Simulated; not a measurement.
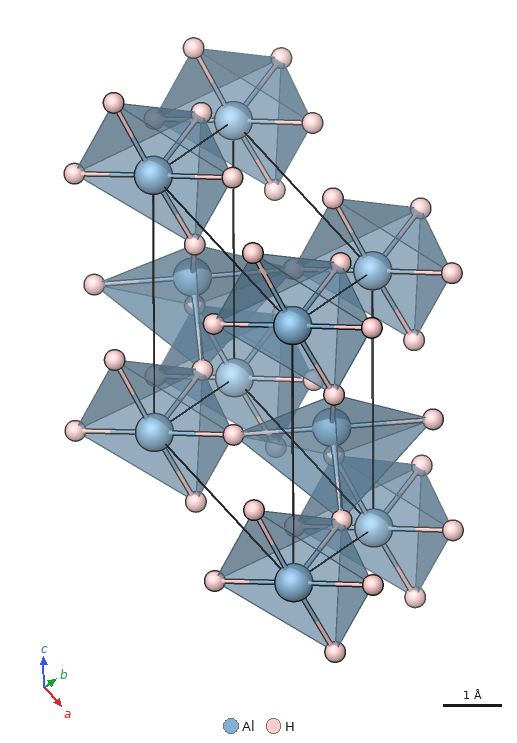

Crystal structure, polyhedral style, seen slightly off an axis. The frame is the cell (the run's own, in a reduced setting); atoms at its boundary are shown with their periodic copies. Some neighbours outside the box are added.

The box has a = 4.37 Å, b = 4.46 Å, c = 4.63 Å, α = 90.75°, β = 116.75°, γ = 118.90°.

Bonding distances used: Al–H up to 2.08 Å (cut-off distances).

The composition is Al$_{2}$H$_{5}$.

> Which atoms are bonded to H?

Two Al in a bent arrangement at about 1.7 to 1.8 Å.

> To which atoms is each Al bonded?

Each Al has five H in a square pyramidal arrangement at about 1.7 to 1.8 Å.

> How do the bonded atoms link up through the crystal?

The bonds build a three-dimensional framework.

> Describe the polyhedral units and how they are joined.

The polyhedra are AlH5 square pyramids; they share corners.

The picture shows a known structure type with an atom taken out, added or moved, with the atoms shaken; the geometry isn't optimised. The program was used for an electronic-structure calculation on it.

At this level of theory the cell isn't at rest (force components up to 1.9 eV/Å), so its distances can differ from those at equilibrium, the more so the softer the solid.

The run behind this (7 atoms in its input) took 9.1 s of wall time on one thread (processor not recorded). The program was a development build.
